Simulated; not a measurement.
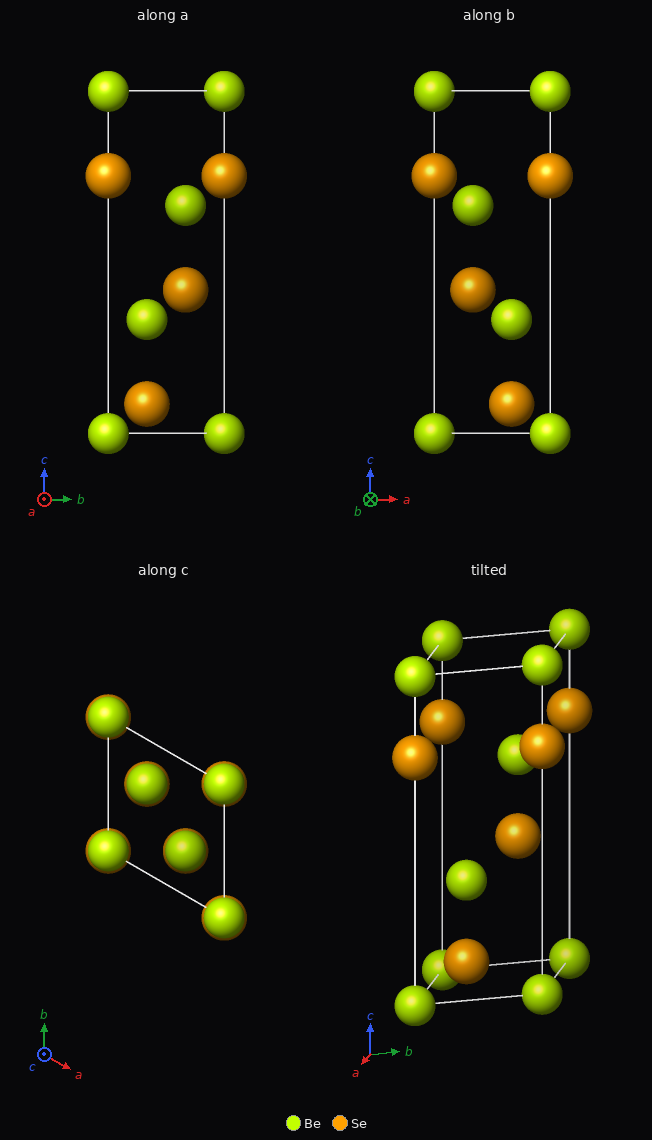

We look at a spheres-only model of the crystal along the a axis, along the b axis, along the c axis and slightly off an axis. One conventional unit cell is outlined, and atoms on its boundary appear in each equivalent place.

Lattice parameters: a = 3.539 Å, b = 3.539 Å, c = 9.047 Å, α = 90.00°, β = 90.00°, γ = 120.00°.

> Turn the picture into a table of Wyckoff sites, with free fractional coordinates to two decimals.

Space group R3m:H (No. 160).
```csv
atom,site,x,y,z
Be,3a,0.6667,0.3333,0.33
Se,3a,0.6667,0.3333,0.08
```

The initial geometry was a structure type filled with these elements by a generator (whether the compound takes this form wasn't checked). The cell was then strained or its atoms displaced on purpose. It was the input of a calculation with the program.

At this level of theory the cell isn't at rest (compressed, at 4 GPa), so its distances can differ from those at equilibrium, the more so the softer the solid.

The r2SCAN single point behind this (2 atoms in its input) took 2.6 s of wall time on 4 threads (processor not recorded). The program was a development build.
